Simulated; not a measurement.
YSb: several calculations on one system

**1. Relaxation**

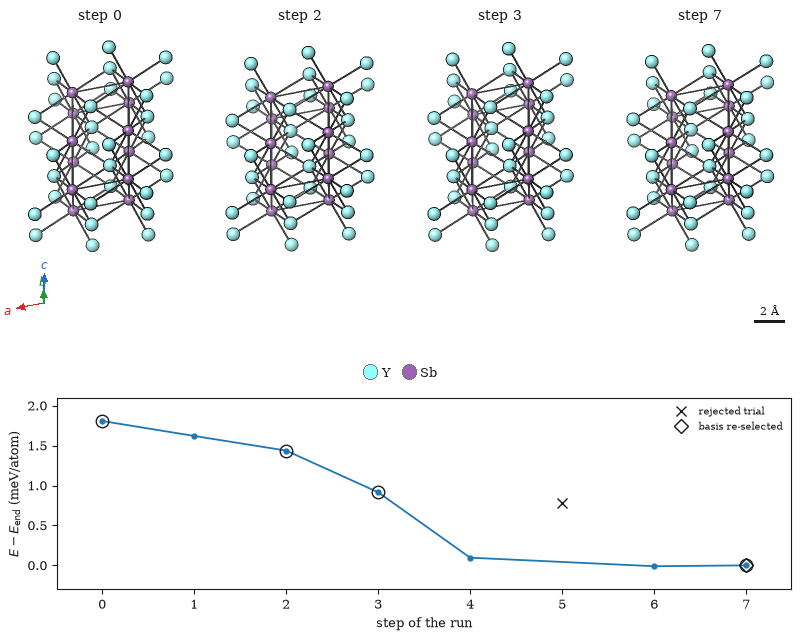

Frames of a relaxation of solid YSb (built on the antiNiAs type), marked on the history of the run. Style: ball-and-stick. Shown: the cell of the calculation, from a free direction.

Case: volume × 0.960.

Computed with DFT PBE, scalar-relativistic, plane waves, PAW. (plane-wave cutoff 420 eV; k-point mesh 8 × 8 × 6; occupations gaussian; smearing width 0.05 eV; no spin polarisation; cell relaxed at fixed volume; force threshold 0.01 eV/Å; at most 40 steps)

Q: Describe the path.

A: The energy falls by 1.8 meV per atom in 5 accepted moves (7 points after the start). All forces vanish by symmetry, so only the cell relaxes. The pressure goes from 2.64 to 2.25 GPa. The line search rejected the trial step at point 5 of the run, counted from 0. The SCF was repeated once at an unchanged geometry on a basis and grid sized afresh for the cell, which shifted the energy by less than 0.05 meV per atom at most. No atom moves by more than 0.005 Å relative to the cell. The drawn cell changes at constant volume: a = b 4.373 → 4.450 Å (+1.8 %), c 6.904 → 6.667 Å (−3.4 %). Some distances before and after: Sb–Y 3.058 → 3.062 Å. Among the angles between lasting bonds that change: Sb–Y–Sb 68.7° → 65.9°. The space group stays P6_3/mmc (No. 194). Cost: 35 s on 2 threads of Arm Neoverse V2, with other jobs on the host, peak memory 0.44 GiB. Energy changes below include the shifts from bases selected anew. From step 0 to 2: energy −0.4 meV per atom. From step 2 to 3: energy −0.5 meV per atom. From step 3 to 7: energy −0.9 meV per atom.

**2. Relaxation**

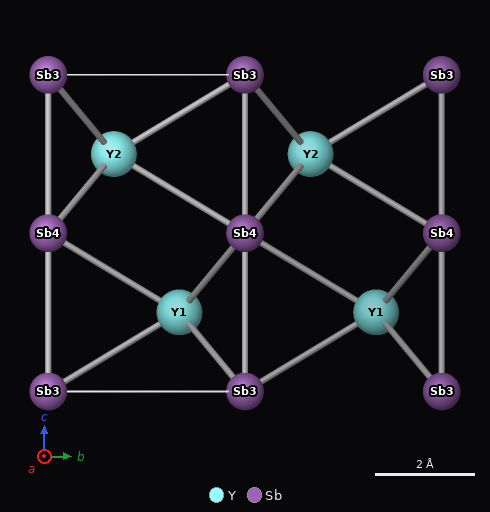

This is the input geometry for a relaxation of solid YSb (built on the antiNiAs type). A ball-and-stick model of the cell of the calculation, repeated 1 × 2 × 1 with one cell outlined, seen along the a axis.

Level of theory: DFT PBE, scalar-relativistic, plane waves, PAW.

The input:
```yaml
crystal:
  lattice:
    - [4.5970445999, 0.0, 0.0]
    - [-2.2985223, 3.9811574059, 0.0]
    - [0.0, 0.0, 6.4071547284]
  atoms:
    - { symbol: "Y", position: [0.3333333333, 0.6666666667, 0.25] }
    - { symbol: "Y", position: [0.6666666667, 0.3333333333, 0.75] }
    - { symbol: Sb, position: [0.0, 0.0, 0.0] }
    - { symbol: Sb, position: [0.0, 0.0, 0.5] }
basis:
  ecutwfc: 420
  ecutrho_ratio: 4
kpoints:
  mp_grid: { grid: [8, 8, 6] }
hamiltonian:
  xc: pbe
scf:
  occupations: { method: gaussian, width: 0.05 }
output:
  forces: true
  stress: true
  eigenvalues: true
relax:
  f_tol: 0.01
  max_steps: 60
  cell: { stress_tol: 0.04 }
```

Command:
```bash
dft run input.yaml --threads 2 --pin off --max-ram 2662MiB --backend cpu --events-out ev --progress --plain --runs-dir out
```

Where does the relaxation end?

The atoms keep their places relative to the cell (all moves are under 0.005 Å). The drawn cell changes as follows: a = b 4.597 → 4.433 Å (−3.6 %), c 6.407 → 6.999 Å (+9.2 %); the volume changes by +1.6 %. Among the contacts that change: Sb3–Sb4 3.204 → 3.499 Å. Among the angles between lasting bonds that change: Sb3–Y1–Sb4 62.2° → 68.7°, Y1–Sb3–Y1 95.7° → 91.3°, Y1–Sb3–Y2 84.3° → 88.7°. The space group stays P6_3/mmc (No. 194). The energy falls by 68.2 meV per cell of the calculation in 9 accepted moves (12 points after the start). All forces vanish by symmetry, so only the cell relaxes. Pressure: 0.37 GPa at the start and 0.01 GPa at the end. The line search rejected the trial steps at points 5, 7 of the run, counted from 0. At 1 point the geometry stayed and the basis and grid were re-selected for the new cell (energy shift of 0.3 meV per cell of the calculation at most each time). The run took 59 s on 2 threads of Arm Neoverse V2, with other jobs on the host, peak memory 0.45 GiB.

The structure at the end:

```xyz
4
Lattice="4.4327 0.0000 0.0000 -2.2164 3.8389 0.0000 0.0000 0.0000 6.9988" Properties=species:S:1:pos:R:3 pbc="T T T"
Y     0.0000    2.5592    1.7497
Y     2.2164    1.2796    5.2491
Sb    2.2164    3.8389    6.9988
Sb    2.2164    3.8389    3.4994
```

The end point in the same view:

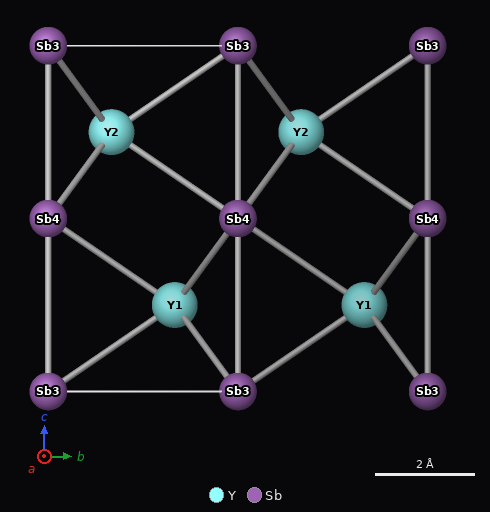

**3. A change**

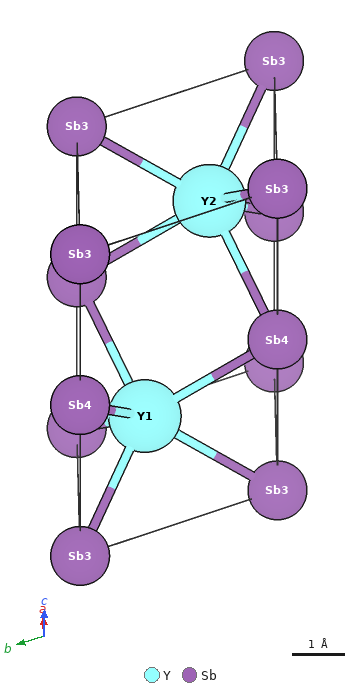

The starting point is solid YSb (built on the antiNiAs type). Style: ball-and-stick. Shown: the cell of the calculation, from a free direction.

Computed with DFT PBE, scalar-relativistic, plane waves, PAW. (plane-wave cutoff 420 eV; k-point mesh 8 × 8 × 6; occupations gaussian; smearing width 0.05 eV; no spin polarisation)

Now this is done to it. The cell is strained by +1.8 % roughly along [1 0 1], −0.1 % roughly along [1 3 0], −0.6 % along [2 0 −1] (volume +1.1 %) and atoms are displaced by up to 0.20 Å (root mean square over those that move 0.16 Å) relative to the cell: Sb3 0.20 Å roughly along [−1 −3 −1], Y1 0.19 Å roughly along [0 2 1]. No relaxation follows.

Q: Predict the response.

A: Among the bonded contacts that change: Sb–Y 3.100 → 2.883 to 3.500 Å. The space group (tolerance 0.01 Å) goes from P6_3/mmc (No. 194) to P1 (No. 1). Energy change: +78.1 meV per atom. The pressure goes from 0.0 to 1.0 GPa. The principal stresses (compression positive) are 3.1 GPa along [−1 3 2], 0.4 GPa roughly along [2 1 0], −0.4 GPa roughly along [0 3 −2]. The largest force is 1.3 eV/Å, on Sb3, roughly along [1 2 1]. The forces mostly point back along the displacements (cosine −0.87).

Drawn alike, the variant:

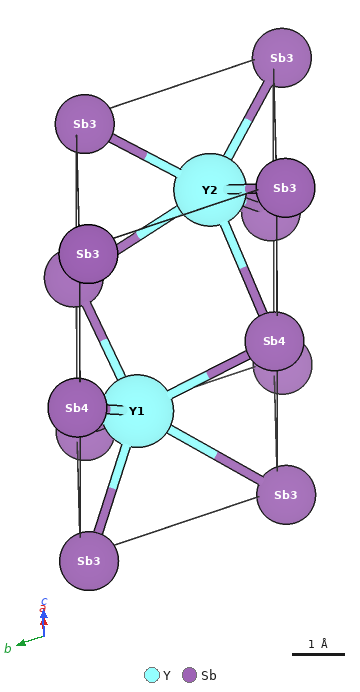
